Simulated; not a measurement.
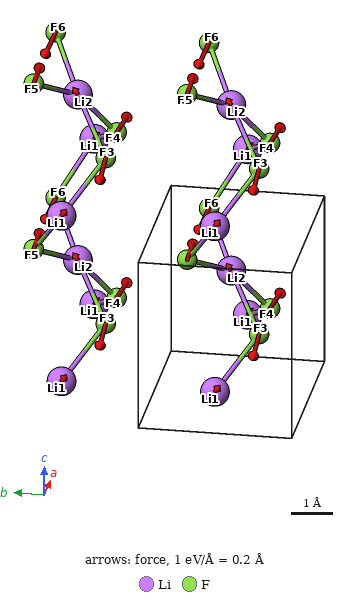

Starting geometry of crystalline LiF2 (built on the random type) (coarse preliminary run) with the computed forces as red arrows. The picture is a ball-and-stick view of the cell of the calculation, repeated 1 × 2 × 2 with one cell outlined, seen from a free direction.

Case: random cell with space group Pmn2_1 (No. 31).

All numbers below come from DFT PBE, scalar-relativistic, plane waves, PAW.

Input file:
```yaml
crystal:
  lattice:
    - [4.7716246852, 0.0, 0.0]
    - [0.0, 3.8120438179, 0.0]
    - [0.0, 0.0, 4.4250897755]
  atoms:
    - { symbol: Li, position: [0.0, 0.5, 0.25] }
    - { symbol: Li, position: [0.5, 0.5, 0.75] }
    - { symbol: F, position: [0.3333333333, 0.2832720069, 0.4575172803] }
    - { symbol: F, position: [0.6666666667, 0.2832720069, 0.4575172803] }
    - { symbol: F, position: [0.1666666667, 0.7167279931, 0.9575172803] }
    - { symbol: F, position: [0.8333333333, 0.7167279931, 0.9575172803] }
basis:
  ecutwfc: 420
kpoints:
  mp_grid: { grid: [4, 4, 4] }
hamiltonian:
  xc: pbe
scf:
  occupations: { method: gaussian, width: 0.1 }
  lower_state_search: "off"
output:
  forces: true
  stress: true
  eigenvalues: true
relax:
  adjacent_minimum: "off"
  f_tol: 0.04
  max_steps: 70
  cell: { stress_tol: 0.4 }
```

Launched with:
```bash
dft run input.yaml --threads 1 --pin off --max-ram 2560MiB --backend cpu --events-out ev --progress --plain --runs-dir out
```

Q: What follows when this structure is relaxed?

A: It isn't relaxed: the largest force vector, on F atoms, is 6.99 eV/Å. The final displacements follow the starting forces only in part (cosine between the two patterns 0.48). The largest moves relative to the cell, 0.80 Å, are those of Li1 and Li2. Li1 goes roughly along +b. By element the largest moves are Li 0.80 Å, F 0.37 Å. The drawn cell changes as follows: a 4.772 → 4.084 Å (−14.4 %), b 3.812 → 3.134 Å (−17.8 %), c 4.425 → 5.066 Å (+14.5 %); the volume changes by −19.4 %. Among the contacts that change: Li1–F3 3.505 → 2.029 Å, F3–F4 1.591 → 2.047 Å, Li1–F5 1.729 → 2.022 Å, Li1–F3 (another image) 2.014 → 2.029 Å. New near contacts form: Li1–F3 (3.51 → 2.03 Å), Li1–F4 (3.51 → 2.03 Å), Li2–F5 (3.51 → 2.03 Å), Li2–F6 (3.51 → 2.03 Å). Bond angles that change, for instance: F3–Li1–F4 104.3° → 60.3°, F3–Li1–F6 154.2° → 126.1°, Li1–F3–Li2 120.6° → 126.1°. The space group (tolerance 0.01 Å) goes from Pmn2_1 (No. 31) to Imm2 (No. 44). The energy falls by 556 meV per atom in 13 accepted moves (16 points after the start). Largest force component: 7 eV/Å at the start, 0.0012 eV/Å at the end. The pressure goes from 15.30 to 0.09 GPa. The SCF was repeated 3 times at an unchanged geometry on a basis and grid sized afresh for the cell, which shifted the energy by 2.6 meV per atom at most.

Limits of the set-up: the k-point mesh may be coarse for a cell with partly filled bands.

Run time: the PBE cell relaxation behind this (6 atoms in its input) took 78 s on one thread of Arm Neoverse V2, with a peak memory of 0.35 GiB. The host was shared, and the program was a development build.
